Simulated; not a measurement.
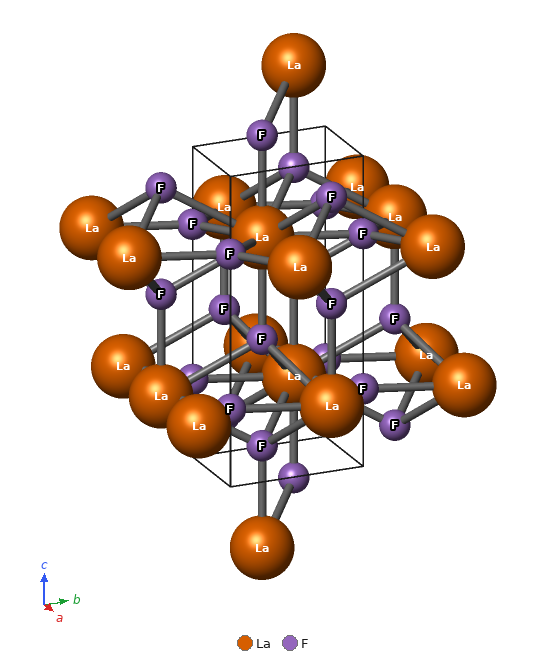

Shown here is a ball-and-stick view of the crystal, taken slightly off an axis. Lines trace the edges of the conventional unit cell. Bonded atoms from the next cells complete the picture.

LaF₃, space group P6_3/mmc (No. 194), a = 4.198 Å, b = 4.198 Å, c = 7.385 Å, α = 90.00°, β = 90.00°, γ = 120.00°. The cell started as a structure type known for this compound. Earlier steps of the study may have refined or changed the cell and positions. The program was used for an electronic-structure calculation on it.

This one geometry was computed with an electronic-structure code (DFT, plane waves, PAW) at four levels of theory: r2SCAN, LDA, PBE with spin-orbit coupling and PBEsol.

**Which level gives the highest pressure at this volume, and what does that say about its equilibrium volume?**

Highest: PBE with spin-orbit coupling (0.0 GPa), which points to the largest equilibrium volume. Lowest, with the smallest volume: LDA (-9.3 GPa). Levels within 0.5 GPa of each other can't be told apart.

**How does the band gap change with the level of theory?**

PBE with spin-orbit coupling: a gap of 5.72 eV on the k-mesh; LDA: a gap of 5.78 eV on the k-mesh; PBEsol: a gap of 5.81 eV on the k-mesh; r2SCAN: a gap of 6.65 eV on the k-mesh.

**Collect the results in a table.**

| level | cutoff (eV) | k-mesh of the run's cell | gap (eV) | pressure (GPa) |
| --- | --- | --- | --- | --- |
| r2SCAN | 500 | 8×8×4 | 6.65 | -2.7 |
| LDA | 420 | 8×8×4 | 5.78 | -9.3 |
| PBE with spin-orbit coupling | 420 | 8×8×4 | 5.72 | 0.0 |
| PBEsol | 420 | 8×8×4 | 5.81 | -5.0 |

Gaps are taken on the k-mesh or band path of each run.

Wall time of the runs with 8 atoms in the input: LDA single point, 3.1 s; PBEsol single point, 3.1 s; r2SCAN single point, 7.6 s; PBE single point with spin-orbit coupling, 28 s. They ran on 4 threads of Arm Neoverse V1. Launch command: `dft run input.yaml --threads 4 --pin off --max-ram 8192MiB --backend cpu --events-out ev --progress --plain --runs-dir out`. This isn't a like-for-like benchmark. The hosts were shared with other jobs. The program was a development build.
